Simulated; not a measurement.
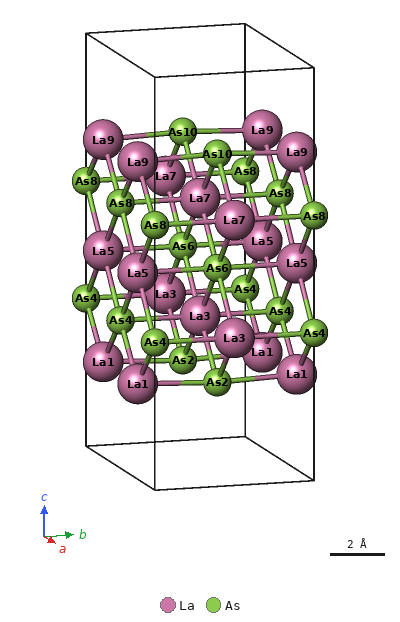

*The structure as given in the input (ball-and-stick view of the 2 × 1 repeat of the cell, with the vacuum cut short, seen slightly off an axis; atoms are numbered from 1 in the order of the input).*

Band-structure calculation of LaAs (part 1 of 2)

The run: band-structure calculation of LaAs (slab, 10 atoms in the cell). Method and program: DFT PBE, scalar-relativistic, plane waves, PAW, no spin polarisation.

It belongs to a series of runs on one base structure; here: bands of the relaxed slab. Figures and captions count atoms from 1; the log counts them from 0 in places.

## The program's output
```
La: projections on atomic orbitals take those of the free atom [Kr 4d10] 4f0 5s2 5p6 5d1 6s2, of charge +0.00 (hamiltonian.pseudopotentials.projection_atoms); the dataset's partial waves leave at most 1.9e-5 of an orbital's norm unspanned inside its sphere
scf.n_extra_bands = 51 over 65 filled bands (N_el = 130.0): the run solves 116 bands
Engine: dft, aarch64-unknown-linux-gnu
Pseudopotentials: kind: paw
Pseudopotential: La, paw, valence charge 11, recommended cutoff 420 eV (normal), La.paw
Pseudopotential: As, paw, valence charge 15, recommended cutoff 420 eV (normal), As.paw
Functional definition: PBE
  parameter kappa = 0.804
  parameter beta = 0.06672455060314922
  exchange = pbe_x(kappa = kappa, mu = beta*pi^2/3)
  correlation = pbe_c(beta = beta)
Crystal: 10 atoms, lattice volume = 644.586 Å³
Basis set: ecut = 420 eV, 12581 PW (Γ), exchange–correlation on 60×90×320 points (8 copies of the dense FFT grid, shifted against one another)
Bands: 116, of which v1, the nominal top of the filled ones, is band 65 counted from 1 (64 counted from 0)
Symmetry: 4 space group operations
k-points: 20 of 48
Non-local potential: La, projectors of the file, l = 0: 3, l = 1: 2, l = 2: 2, l = 3: 3
Non-local potential: As, projectors of the file, l = 0: 2, l = 1: 2, l = 2: 3, l = 3: 1
PAW form: soft (Blöchl's): semilocal exchange-correlation on the pseudo side does not see the compensation charge
PAW one-centre angular grid: La, 590 points (default); XC on 64 Gauss nodes
PAW one-centre angular grid: As, 590 points (default); XC on 64 Gauss nodes
Initial density: superposition of atomic densities (neutral atoms: chi_scale 0, normalization atom), corrected by the library's trained network
Initial wavefunctions: pseudopotential atomic-orbital guess
Functional: x = pbe(κ = 0.804, μ = 0.2195149727645171), c = pbe(β = 0.06672455060314922)
SCF iter   1: F=—  HF=-55543.066884 eV  |F-HF|=—  |Δ(HF+E_count)|=         —  Δρ=1.56e-3  dr2=2.92e-2  ethr=1.77e-3  p=0.000 e·Å  D=1.75e-8 V/Å  ΔV_dip=-0.00 eV  dr2_dipole=2.48e-8  V_vac-E_F(+/−)=3.43/3.43 eV  ⟨swp⟩=5.7  Hψ=8767  notcnv=0  defer=10
efield: sawtooth ramp at fractional position 0.9800 (placed from the atoms, in the widest stretch of the axis that holds none; the zero of the levels goes with the place), width 0.0400; the density the first Hamiltonian is built on has a dipole p = 0.000 e·Å; the dipole correction subtracts the counter field D = 1.75e-8 V/Å, which shifts the + side's vacuum level by -0.00 eV against the − side's; the planar-averaged density in the ramp window peaks in size at 3.4e-5 e/Å³
preconditioner: auto → LDOS  [metal: Δε(μ)=0.041 eV  Ē_g=11.278 eV  σ=0.100 eV  W_gap=0.22  n_scr=104 (ndim 8)  ℏωp=12.2 eV  f_vac=0.493  D(μ)=3.04/eV (n_scr^D=6)  β→1.0]
SCF iter   2: F=—  HF=-55543.064462 eV  |F-HF|=—  |Δ(HF+E_count)|=   2.42e-3  Δρ=1.13e-3  dr2=1.87e-2  ethr=2.25e-5  p=-0.000 e·Å  D=-9.81e-6 V/Å  ΔV_dip=0.00 eV  dr2_dipole=3.04e-9  V_vac-E_F(+/−)=3.35/3.35 eV  ⟨swp⟩=2.0  Hψ=3612  notcnv=0  defer=669
SCF iter   3: F=—  HF=-55543.059781 eV  |F-HF|=—  |Δ(HF+E_count)|=   4.68e-3  Δρ=2.07e-4  dr2=3.78e-4  ethr=1.44e-5  p=0.000 e·Å  D=4.99e-6 V/Å  ΔV_dip=-0.00 eV  dr2_dipole=1.94e-8  V_vac-E_F(+/−)=3.35/3.35 eV  ⟨swp⟩=2.4  Hψ=2271  notcnv=0  defer=669
SCF iter   4: F=—  HF=-55543.059873 eV  |F-HF|=—  |Δ(HF+E_count)|=   9.15e-5  Δρ=6.00e-5  dr2=8.63e-5  ethr=2.91e-7  p=-0.000 e·Å  D=-1.86e-6 V/Å  ΔV_dip=0.00 eV  dr2_dipole=3.42e-10  V_vac-E_F(+/−)=3.34/3.34 eV  ⟨swp⟩=2.0  Hψ=2245  notcnv=0  defer=669
SCF iter   5: F=—  HF=-55543.059923 eV  |F-HF|=—  |Δ(HF+E_count)|=   5.05e-5  Δρ=2.00e-5  dr2=5.72e-6  ethr=6.64e-8  p=0.000 e·Å  D=2.14e-6 V/Å  ΔV_dip=-0.00 eV  dr2_dipole=1.04e-9  V_vac-E_F(+/−)=3.34/3.34 eV  ⟨swp⟩=2.0  Hψ=2821  notcnv=0  defer=327
SCF iter   6: F=—  HF=-55543.059924 eV  |F-HF|=—  |Δ(HF+E_count)|=   1.36e-6  Δρ=8.58e-6  dr2=1.58e-6  ethr=4.40e-9  p=-0.000 e·Å  D=-9.17e-7 V/Å  ΔV_dip=0.00 eV  dr2_dipole=2.12e-10  V_vac-E_F(+/−)=3.34/3.34 eV  ⟨swp⟩=2.0  Hψ=2738  notcnv=0  defer=327
SCF iter   7: F=—  HF=-55543.059925 eV  |F-HF|=—  |Δ(HF+E_count)|=   2.69e-7  Δρ=3.44e-6  dr2=2.19e-7  ethr=1.21e-9  p=0.000 e·Å  D=2.73e-7 V/Å  ΔV_dip=-0.00 eV  dr2_dipole=2.46e-11  V_vac-E_F(+/−)=3.34/3.34 eV  ⟨swp⟩=2.0  Hψ=2736  notcnv=0  defer=327
SCF iter   8: F=-55543.059925 eV  HF=-55543.059925 eV  |F-HF|=2.60e-9  |Δ(HF+E_count)|=   8.76e-8  Δρ=1.26e-6  dr2=2.00e-8  ethr=7.69e-11  p=-0.000 e·Å  D=-1.73e-7 V/Å  ΔV_dip=0.00 eV  dr2_dipole=5.31e-12  V_vac-E_F(+/−)=3.34/3.34 eV  ⟨swp⟩=16.6  Hψ=17140  notcnv=0
SCF 1 converged in 8 iterations: F = -55543.059925 eV  dr2 = 2.00e-8
  greatest PAW one-centre occupation: 0.999 electrons in one spin orbital (limit 2), on the As atom at site 9 (counted from 0), in its partial waves of l = 2
NSCF: frozen V_eff on 49 k-points
efield: sawtooth ramp at fractional position 0.9800 (kept from the solve that this one continues, or follows in the run), width 0.0400; the density the first Hamiltonian is built on has a dipole p = -0.000 e·Å; the dipole correction subtracts the counter field D = -1.73e-7 V/Å, which shifts the + side's vacuum level by +0.00 eV against the − side's; the planar-averaged density in the ramp window peaks in size at 7.0e-7 e/Å³
WARN: The output density's exchange-correlation potential varies sharply where the density is thin. Do not read a vacuum level from v_tot or v_xc, or from such a field of the output density. On a cell that repeats whose density bears no net charge and no dipole along the vacuum's axis use v_es (v_loc + v_h of the components); under efield.dipole_correction with no amplitude use v_es + v_field, which holds any external_charges[].barrier, or the levels of the report's work_function block, which leave it out; under a non-zero efield.amplitude the vacuum is tilted and has no level; on a cell that repeats and bears such a dipole with no correction it is tilted too, and efield.dipole_correction with no amplitude gives each side of its ramp a level where efield: is served; in a cell that repeats whose density bears a net charge (total_charge, or a fill off its count) it is curved and has none; of a slab under crystal.periodic whose density bears no net charge use v_es, which has a level on each side, short of where the two are joined; of another it falls or rises all the way out and has none; of a slab beside external_charges read slab_vacuum_level instead, which it has where they leave it neutral. The grid or the basis barely resolves most such structure, and the values can differ between equally converged runs; as a rule a tighter scf.convergence.dr2_threshold does not remove it. Where the density itself ripples (under the LDA too) a higher basis.ecutwfc lessens it. The files hold the spikes' plane waves up to the density's cutoff. Files: v_tot_of_output_density and the like, and their columns of v_z.tsv (output.write_potential); v_xc_of_output_density and the like, and their columns of v_comp_z.tsv (output.write_potential_components). Measured: with its Gaussian average of σ = 0.25 Å subtracted twice, the exchange-correlation potential is over 0.1 eV at 316 of the grid points where the equally averaged density (valence and model cores) is under 1e-3 e/Å³, and 1.04 eV at the most among them, at an averaged density of 7.9e-8 e/Å³. See output.write_potential in the manual, Limitations
SCF converged after 8 iterations
Free energy (F): -55543.059925 eV
Harris-Foulkes:  -55543.059925 eV  (|F-HF|=2.60e-9)
Internal energy: -55543.044402 eV  (E = F + TS)
E sigma→0 (E₀):  -55543.052163 eV
Entropy (-TS):   -0.015523 eV (-1.552 meV/atom)
Fermi energy:    2.885361 eV
Dipole field:    D = 0.000002 V/Å  (p = 0.000006 e·Å, saw-weighted, corrected)
Work function:   Φ+ = 3.3424 eV   Φ− = 3.3424 eV
Levels:          The Fermi level and band energies are counted from a zero that moves with the ramp; work functions are not
--- Per-component energies (eV) ---
  E_band       = -2298.406881
  E_kinetic    = 1469.523286
  E_local      = -79023.510543  (includes V_loc(G=0)·N_el)
  E_nonlocal   = -2873.984688
  E_hartree    = 39210.413612
  E_xc         = -1090.601446
  E_vxc        = -1130.926528  (∫ρ·V_xc dr)
  E_paw        = -36260.014079  (= ΣΔE_a)
  E_vpaw       = 839.646298  (= ΣTr[D̂ρ^β])
  E_aug_tail   = 0.000042  (compensation charges beyond the density's cutoff)
  E_efield     = 0.000000  (sawtooth field / dipole correction)
  E_vefield    = -0.000000  (∫n·V_field dr)
  E_ewald      = 23025.129415
  E_smearing   = -0.015523  (= −TS)
  E_closure    = 0.000000  (closes the sum)
  Σ components = -55543.059925   (vs F -55543.059925, Δ=0.00e0)
--- Forces (eV/Å), atoms counted from 1 ---
  atom   1  La     0.00000000     0.00000000     0.00130847
  atom   2  As     0.00000000     0.00000000     0.01557653
  atom   3  La    -0.00000000     0.00000000    -0.01651099
  atom   4  As    -0.00000000     0.00000000    -0.00542220
  atom   5  La     0.00000000     0.00000000     0.00000339
  atom   6  As     0.00000000     0.00000000     0.00000554
  atom   7  La     0.00000000     0.00000000     0.01650938
  atom   8  As     0.00000000     0.00000000     0.00541626
  atom   9  La    -0.00000000     0.00000000    -0.00131118
  atom  10  As    -0.00000000     0.00000000    -0.01558433
  max |Σ_I F_I| component: 9.12e-6 eV/Å
--- Band table (eV; the first three rows and the last of 20) ---
  k-point 0: bands = ["-31.7054", "-31.7052", "-31.6975", "-31.6970", "-31.6919", "-31.6918", "-31.6869", "-31.6869", "-31.6830", "-31.6829", "-31.4030", "-31.4023", "-31.3936", "-31.3899", "-31.3845", "-31.0713", "-31.0713", "-31.0668", "-31.0668", "-31.0589", "-31.0589", "-31.0548", "-31.0548", "-31.0500", "-31.0499", "-30.2323", "-30.2323", "-29.7977", "-29.2930", "-29.2895", "-14.1566", "-14.1229", "-13.9361", "-13.9350", "-13.8197", "-13.8162", "-13.5875", "-13.5375", "-13.4559", "-13.1723", "-13.1148", "-13.0853", "-13.0275", "-12.9136", "-12.8995", "-7.2433", "-6.8732", "-6.7453", "-6.1872", "-6.0574", "-0.0216", "0.5866", "0.8745", "0.9765", "1.2897", "1.3206", "1.4314", "1.5619", "1.6678", "1.8651", "2.2868", "2.5024", "2.5632", "2.5914", "2.8256", "3.0388", "3.8593", "3.8668", "4.0526", "4.0598", "4.1657", "4.2558", "4.3239", "4.3589", "4.4018", "4.4514", "4.4534", "4.4542", "4.4685", "4.5245", "4.5695", "4.6076", "4.6214", "4.6422", "4.6937", "4.7207", "4.7307", "4.7823", "4.8491", "4.9092", "4.9332", "4.9379", "4.9608", "4.9887", "4.9894", "5.0187", "5.1619", "5.2616", "5.2923", "5.3436", "5.4095", "5.4554", "5.4764", "5.4950", "5.5042", "5.5706", "5.6792", "5.7391", "5.7920", "5.9124", "5.9311", "5.9805", "6.0742", "6.2048", "6.2059", "6.3619"]
  k-point 1: bands = ["-31.7054", "-31.7052", "-31.6974", "-31.6968", "-31.6919", "-31.6918", "-31.6869", "-31.6869", "-31.6830", "-31.6829", "-31.4027", "-31.4023", "-31.3936", "-31.3898", "-31.3845", "-31.0713", "-31.0713", "-31.0667", "-31.0667", "-31.0584", "-31.0584", "-31.0548", "-31.0548", "-31.0500", "-31.0500", "-30.2330", "-30.2329", "-29.7979", "-29.2935", "-29.2899", "-14.1638", "-14.1278", "-13.9354", "-13.9343", "-13.8260", "-13.8242", "-13.5926", "-13.5586", "-13.4547", "-13.1500", "-13.1166", "-13.1015", "-13.0198", "-12.9152", "-12.8999", "-7.1534", "-6.7937", "-6.6794", "-6.1142", "-5.9821", "-0.1153", "0.3866", "0.8387", "0.8491", "0.9550", "1.2438", "1.3935", "1.5095", "1.5243", "1.7045", "1.8934", "1.9486", "2.4916", "2.5216", "2.8386", "2.9380", "3.8733", "3.8835", "4.0180", "4.1707", "4.2585", "4.3072", "4.3425", "4.3751", "4.3837", "4.4360", "4.4524", "4.4537", "4.4861", "4.5093", "4.5688", "4.5848", "4.6012", "4.6625", "4.6934", "4.7270", "4.7354", "4.7480", "4.9363", "4.9377", "4.9904", "5.0006", "5.0036", "5.0387", "5.0617", "5.1612", "5.1806", "5.2917", "5.3267", "5.4050", "5.4291", "5.4531", "5.4761", "5.5198", "5.5410", "5.5939", "5.7248", "5.7781", "5.8725", "5.9295", "5.9983", "6.0193", "6.0926", "6.2036", "6.2963", "6.5418"]
```

The PBE single point behind this (10 atoms in its input) took 7.5 min on 2 threads of Arm Neoverse V1, with a peak memory of 2.7 GiB. The command was `dft run input.yaml --threads 2 --pin off --max-ram 5632MiB --backend cpu --events-out ev --progress --plain --runs-dir out`. The host was shared, so the time is rough. The program was a development build.
